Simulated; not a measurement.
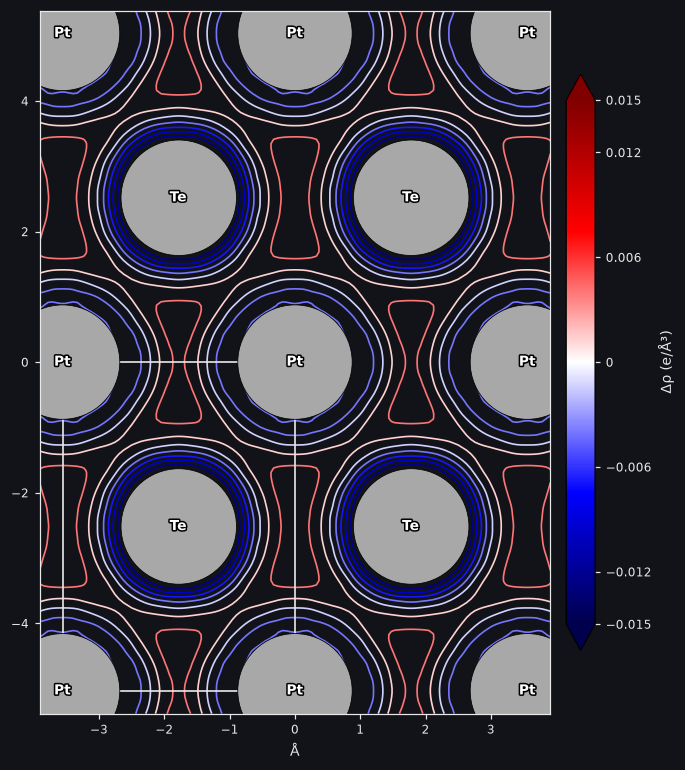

TePt. Difference of the valence pseudo-densities of two functionals at the same geometry, on the (101) plane of the calculation cell: HSE06 less B3LYP.

Space group Pm-3m; a generated structure, not necessarily the stable one; built by placing these elements on a known structure type.

Both computed with an electronic-structure code (plane waves, PAW), on the same k-point mesh. Grey discs cover the atomic cores.

```yaml
crystal:
  lattice:
    - [3.55919, 0.00000, 0.00000]
    - [0.00000, 3.55919, 0.00000]
    - [0.00000, 0.00000, 3.55919]
  atoms:
    - { symbol: Pt, position: [0.00000, 0.00000, 0.00000] }
    - { symbol: Te, position: [0.50000, 0.50000, 0.50000] }
```

Question: Where does the change of functional move the electrons?

Answer: Against B3LYP, HSE06 gives less density around Pt (−0.005 e/Å³ on average at 1.0 Å from the nucleus), less density around Te (−0.009 e/Å³ on average at 1.0 Å from the nucleus) and more density in the space between the atoms (+0.004 e/Å³ on average).

Wall times with 2 atoms in the input: B3LYP single point, 8.6 s on one NVIDIA H100 GPU, with 2 threads of AMD EPYC 7R13 (Zen 3); HSE06 band structure, 70 s on 2 threads of Intel Xeon Platinum 8375C (Ice Lake). This isn't a like-for-like benchmark. The hosts were shared with other jobs. The program was a development build.
